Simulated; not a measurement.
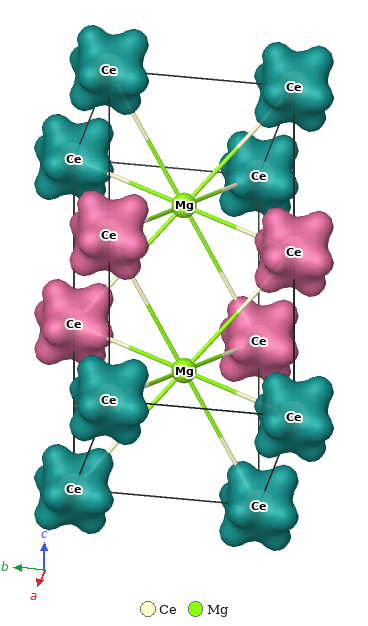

CeMg. Isosurfaces of the spin density (up minus down) at +0.1 (teal) and −0.1 e/Å³ (pink), seen at an oblique angle. Sticks mark near contacts.

Space group Pm-3m; started from the CsCl prototype; computed pressure about −2 GPa in this cell; the SCF solution may not be the lowest one; Hubbard U of 4 eV on Ce f only; spin-polarised.

Computed with an electronic-structure code, DFT LDA+U, scalar-relativistic, plane waves, PAW.

Core electrons are frozen (PAW), and the valence fields are smoothed inside the atomic spheres.

Q: Which atoms carry the moments, and with what signs?

A: The spin density sits on Ce: +1.0 μB and −1.0 μB in one cell of 4 atoms: antiferromagnetic in this solution, which needn't be the ground state, with some nearest magnetic neighbours parallel and some opposed. The cell of the calculation (4 atoms) carries 0.0 μB of net spin moment.

Run time: the LDA+U single point behind this (4 atoms in its input) took 10 s of wall time on 4 threads of Arm Neoverse V1, with a peak memory of 0.75 GiB. The host was shared, so the time is rough. The program was a development build.
